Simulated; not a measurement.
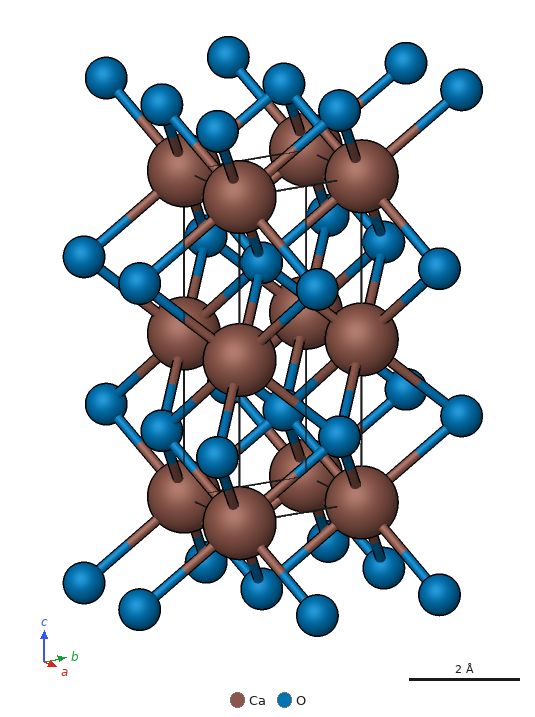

Structure drawing (ball-and-stick), viewed slightly off an axis. Atoms at the boundary of the conventional unit cell (the box) are drawn once for each face, edge or corner they touch. Periodic images bonded to atoms of the box are shown as well.

CaO, nickel arsenide (NiAs) type, space group P6_3/mmc (No. 194), a = 3.320 Å, b = 3.320 Å, c = 6.027 Å, α = 90.00°, β = 90.00°, γ = 120.00°. The cell started as a structure type filled with these elements by a generator (whether the compound takes this form wasn't checked). The cell was then strained or its atoms displaced on purpose. A calculation with the program used it as input.

This one geometry was computed with an electronic-structure code (DFT, plane waves, PAW) at three levels of theory: PBE, HSE06 and r2SCAN. It was relaxed with r2SCAN and then strained.

Question: Which level gives the highest pressure at this volume, and what does that say about its equilibrium volume?

Answer: Highest: PBE (-1.4 GPa), which points to the largest equilibrium volume. Lowest, with the smallest volume: HSE06 (-3.7 GPa) and r2SCAN (-4.0 GPa). Levels within 0.5 GPa of each other can't be told apart.

Question: How does the band gap change with the level of theory?

Answer: PBE: a gap of 3.56 eV, direct; r2SCAN: a gap of 4.12 eV, direct; HSE06: a gap of 5.18 eV, direct.

Question: Collect the results in a table.

Answer:
| level | cutoff (eV) | k-mesh of the run's cell | gap (eV) | pressure (GPa) |
| --- | --- | --- | --- | --- |
| PBE | 420 | 12×12×4 | 3.56 | -1.4 |
| HSE06 | 420 | 6×6×4 | 5.18 | -3.7 |
| r2SCAN | 500 | 12×12×4 | 4.12 | -4.0 |

Gaps are taken on the k-mesh, the band path or extra points of each run.

Wall times with 4 atoms in the input: PBE single point, 1.4 s; r2SCAN single point, 3.2 s; HSE06 single point, 33 s. They ran on 4 threads (processor not recorded). This isn't a like-for-like benchmark. The program was a development build.
